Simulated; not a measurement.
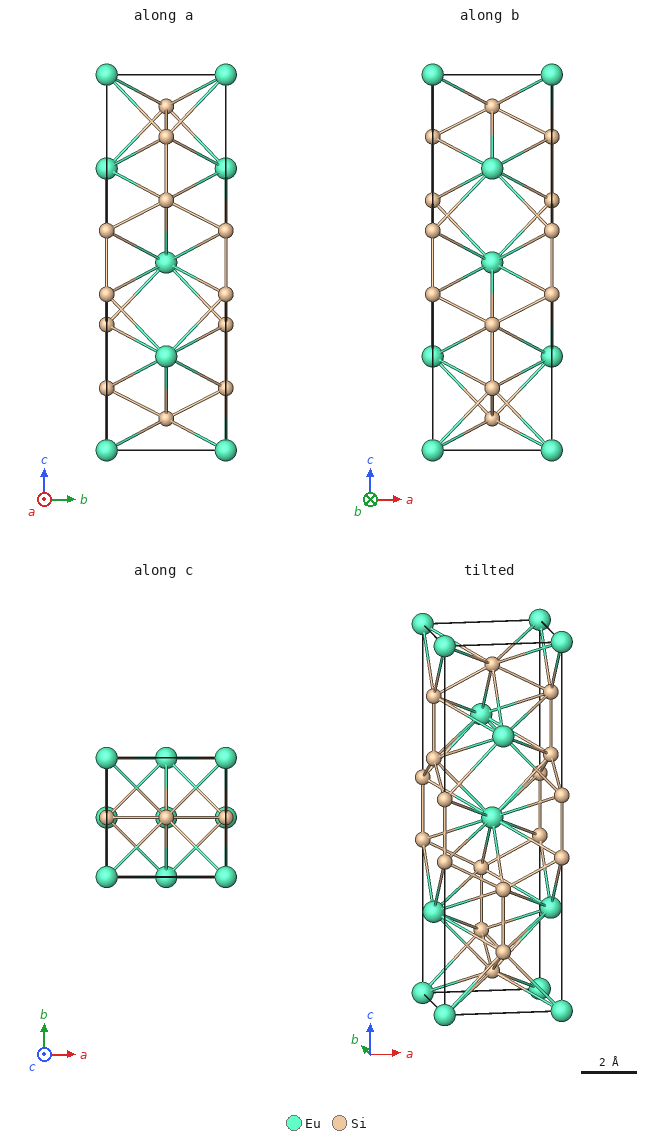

The crystal in a ball-and-stick representation, seen along the a axis, along the b axis, along the c axis and slightly off an axis. The frame is the conventional unit cell; atoms at its boundary are shown with their periodic copies.

Lattice parameters: a = 4.349 Å, b = 4.349 Å, c = 13.723 Å, α = 90.00°, β = 90.00°, γ = 90.00°. Put a along x and b in the xy plane.

Q: From the views, write a POSCAR file, with free fractional coordinates to two decimals.

A:
```
Eu Si
1.0
     4.349    0.000    0.000
     0.000    4.349    0.000
     0.000    0.000   13.723
Eu Si
4 8
Direct
  0.00 0.00 0.00
  0.00 0.50 0.25
  0.50 0.50 0.50
  0.50 0.00 0.75
  0.00 0.00 0.42
  0.50 0.00 0.17
  0.50 0.00 0.33
  0.50 0.50 0.08
  0.50 0.50 0.92
  0.00 0.50 0.67
  0.00 0.50 0.83
  0.00 0.00 0.58
```

Its origin is a structure type filled with these elements by a generator (whether the compound takes this form wasn't checked). The structure drawn was relaxed with DFT PBE+U, scalar-relativistic, plane waves, PAW.

Timing: the PBE+U cell relaxation behind this (6 atoms in its input) took 5.5 min of wall time on 8 threads of Arm Neoverse N1, with a peak memory of 2 GiB. The host was shared with other jobs. The program was a development build.
